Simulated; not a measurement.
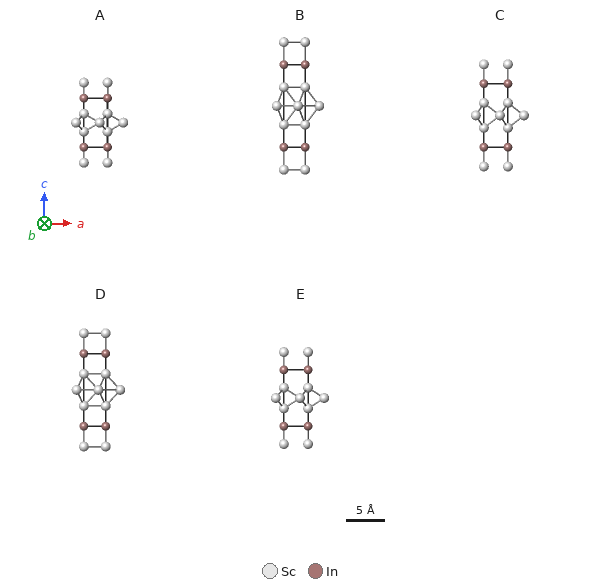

5 geometries from one relaxation of solid Sc3In (a generated structure, set up in P-6m2) (coarse preliminary run), in shuffled order. The picture is a ball-and-stick view of the cell of the calculation, seen along the b axis.

Computed with an electronic-structure code, DFT PBE, scalar-relativistic, plane waves, PAW. (plane-wave cutoff 420 eV; k-point mesh 6 × 6 × 4; occupations gaussian; smearing width 0.1 eV; no spin polarisation; cell and atoms relaxed; force threshold 0.04 eV/Å; at most 70 steps)

### Put them in the order of the run, from the start to the converged end.

A, E, C, D, B. They are steps 0, 3, 6, 12, 19, at +3122 meV per atom, +1575 meV per atom, +860 meV per atom, +197 meV per atom relative to the last. The energy falls by 3122 meV per atom in 16 accepted moves (19 points after the start). Largest force component: 6.2 eV/Å at the start, 0.0027 eV/Å at the end. Pressure: 47.00 GPa at the start and 0.04 GPa at the end. The SCF was repeated 3 times at an unchanged geometry on a basis and grid sized afresh for the cell, which shifted the energy by 239 meV per atom at most. The largest moves relative to the cell, 0.49 Å, are those of Sc atoms. In stays in place. The volume changes by +35.9 %, with a = b 3.674 → 3.302 Å (−10.1 %), c 6.599 → 11.104 Å (+68.3 %). Among the contacts that change: Sc–Sc 2.422 → 5.049 Å, In–Sc 2.089 → 3.028 Å, Sc–Sc 2.442 → 3.163 Å, Sc–Sc 3.674 → 3.302 Å. Near contacts open, among them: Sc–Sc (2.42 → 5.05 Å). Among the angles between lasting bonds that change: Sc–Sc–Sc 59.4° → 105.9°, Sc–Sc–Sc 97.5° → 62.9°, Sc–Sc–In 119.7° → 142.9°. The space group stays P-6m2 (No. 187).

Time and hardware: the PBE cell relaxation behind this (4 atoms in its input) took 87 s of wall time on one thread of Arm Neoverse V2, with a peak memory of 0.36 GiB. Launch command: `dft run input.yaml --threads 1 --pin off --max-ram 2560MiB --backend cpu --events-out ev --progress --plain --runs-dir out`. The host was shared, so the time is rough. The program was a development build.
